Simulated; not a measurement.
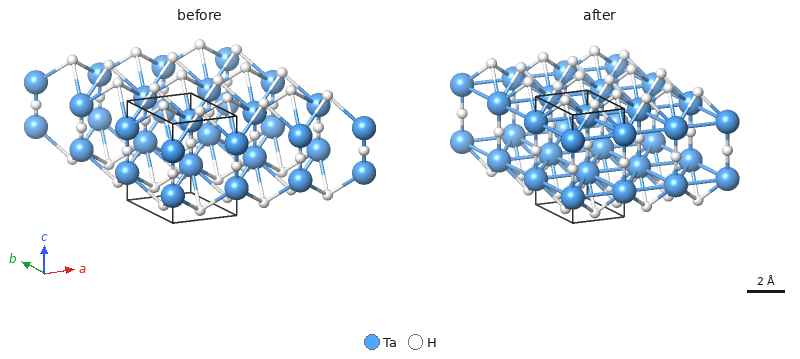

The structure of crystalline Ta2H3 (a generated structure, set up in P6/mmm) (coarse preliminary run) before (left) and after (right) a relaxation, at one scale.

A ball-and-stick model of the cell of the calculation, repeated 3 × 3 × 1 with one cell outlined, seen from a free direction.

The calculation used DFT PBE, scalar-relativistic, plane waves, PAW.

Input
```yaml
crystal:
  lattice:
    - [3.58560313, 0.0, 0.0]
    - [-1.79280157, 3.1052234, 0.0]
    - [0.0, 0.0, 6.19717331]
  atoms:
    - { symbol: Ta, position: [0.0, 0.0, 0.27562868] }
    - { symbol: Ta, position: [0.0, 0.0, 0.72437132] }
    - { symbol: H, position: [0.0, 0.0, 0.5] }
    - { symbol: H, position: [0.33333333, 0.66666667, 0.0] }
    - { symbol: H, position: [0.66666667, 0.33333333, 0.0] }
basis:
  ecutwfc: 420
kpoints:
  mp_grid: { grid: [6, 6, 4] }
hamiltonian:
  xc: pbe
scf:
  occupations: { method: gaussian, width: 0.1 }
  lower_state_search: "off"
output:
  forces: true
  stress: true
  eigenvalues: true
relax:
  adjacent_minimum: "off"
  f_tol: 0.04
  max_steps: 70
  cell: { stress_tol: 0.4 }
```

Launched with:
```bash
dft run input.yaml --threads 1 --pin off --max-ram 2560MiB --backend cpu --events-out ev --progress --plain --runs-dir out
```

Q: Summarise the run.

A: After 8 accepted moves (11 points after the start) the energy has fallen by 1197 meV per atom. Largest force component: 9.2 eV/Å at the start, 0.0086 eV/Å at the end. The pressure goes from −6.99 to −0.13 GPa. The line search rejected the trial steps at points 6, 8 of the run, counted from 0. The SCF was repeated once at an unchanged geometry on a basis and grid sized afresh for the cell, which shifted the energy by 0.6 meV per atom at most. The largest moves relative to the cell, 0.27 Å, are those of Ta1 and Ta2. Ta1 goes along −c. H stays in place. The drawn cell changes as follows: a = b 3.586 → 2.899 Å (−19.1 %), c 6.197 → 6.748 Å (+8.9 %); the volume changes by −28.8 %. Among the contacts that change: Ta1–Ta2 2.781 → 3.564 Å, Ta1–Ta1 3.586 → 2.899 Å, Ta1–H3 1.390 → 1.782 Å, Ta1–H4 2.684 → 2.310 Å. The space group stays P6/mmm (No. 191).

Time and hardware: the PBE cell relaxation behind this (5 atoms in its input) took 23 s of wall time on one thread of Arm Neoverse V1, with a peak memory of 0.33 GiB. The host was shared, so the time is rough. The program was a development build.
